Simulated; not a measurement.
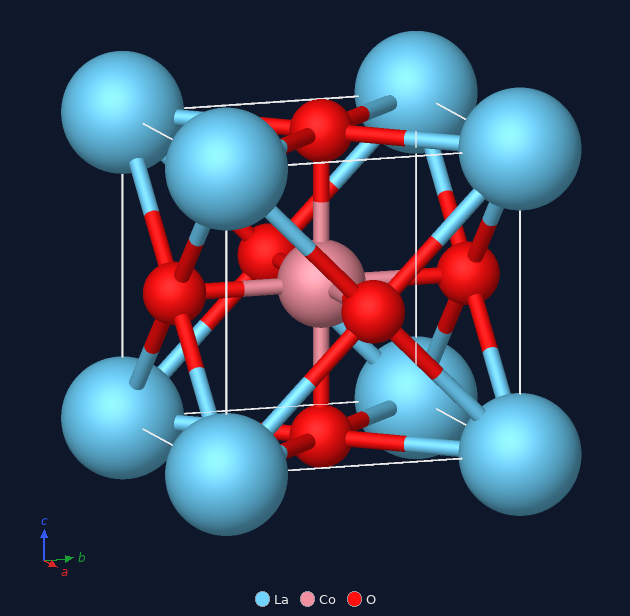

The image is a ball-and-stick drawing of a crystal, viewed slightly off an axis. One conventional unit cell is outlined, and atoms on its boundary appear in each equivalent place. Cell: a = 3.842 Å, b = 3.842 Å, c = 3.842 Å, α = 90.00°, β = 90.00°, γ = 90.00°.

- The material is LaCoO₃.
- Space group Pm-3m (No. 221), lattice primitive cubic.
- Its structure type: cubic perovskite.
- One cell contains 1 La, 1 Co, 3 O, 5 atoms in all.
- Each La atom is coordinated by twelve O in a cuboctahedral arrangement at about 2.7 Å. The neighbours of Co are six O in an octahedral arrangement at about 1.9 Å. About every O there are four La and two Co in a distorted octahedral arrangement (about 2.7 Å to La, 1.9 Å to Co).
- The bonds build a three-dimensional framework.

Its origin is a structure type known for this compound. The cell was then strained or its atoms displaced on purpose. An electronic-structure calculation with the program was run on it.

Cost: the PBE single point with spin-orbit coupling behind this (5 atoms in its input) took 12 s (wall time) on 4 threads of AMD EPYC 9R45 (Zen 5), with a peak memory of 1 GiB. The host was shared, so the time is rough. The program was a development build.
